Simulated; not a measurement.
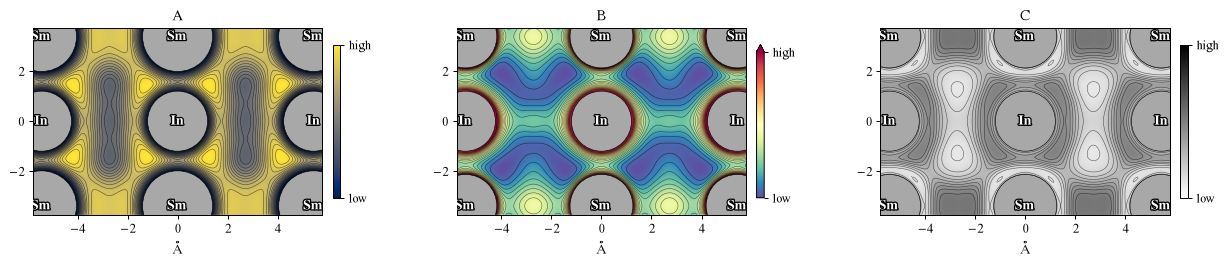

Sm2In: 3 fields on the (010) plane of the conventional cell, with unlabelled colour scales. Grey discs cover the atomic cores.

Space group P6₃/mmc; a generated structure, not necessarily the stable one; changed on purpose from its base cell (volume × 0.97, shape and atoms relaxed); computed without spin polarisation; no Hubbard U on the f states and no spin–orbit coupling.

All numbers below come from DFT PBE, scalar-relativistic, plane waves, PAW; 4f electrons in the core of a trivalent norm-conserving potential.

```xyz
6
Lattice="5.4412 0.0000 0.0000 -2.7206 4.7122 0.0000 0.0000 0.0000 6.7710" Properties=species:S:1:pos:R:3 pbc="T T T"
Sm    0.0000    3.1415    5.0782
Sm    2.7206    1.5707    1.6927
Sm    0.0000    0.0000    0.0000
Sm    0.0000    0.0000    3.3855
In    0.0000    3.1415    1.6927
In    2.7206    1.5707    5.0782
```

Question: The panels show electron localisation function, electrostatic potential energy of an electron and valence pseudo-density in some order. Assign them.

Answer: Panel A: electrostatic potential energy of an electron (low next to the atoms, rising into the space between them). Panel B: valence pseudo-density. Panel C: electron localisation function. From the grid: Sm–In (3.39 Å): ρ is about 0.13 e/Å³ halfway; the ELF is about 0.25 at the midpoint and 0.15 at its lowest between the atoms; no shared electron pair shows on this line.

The PBE fixed-volume relaxation behind this (6 atoms in its input) took 71 s (wall time) on one thread of Arm Neoverse V1, with a peak memory of 0.65 GiB. Launch command: `dft run input.yaml --threads 1 --pin off --max-ram 2816MiB --backend cpu --events-out ev --progress --plain --runs-dir out`. The host was shared with other jobs. The program was a development build.
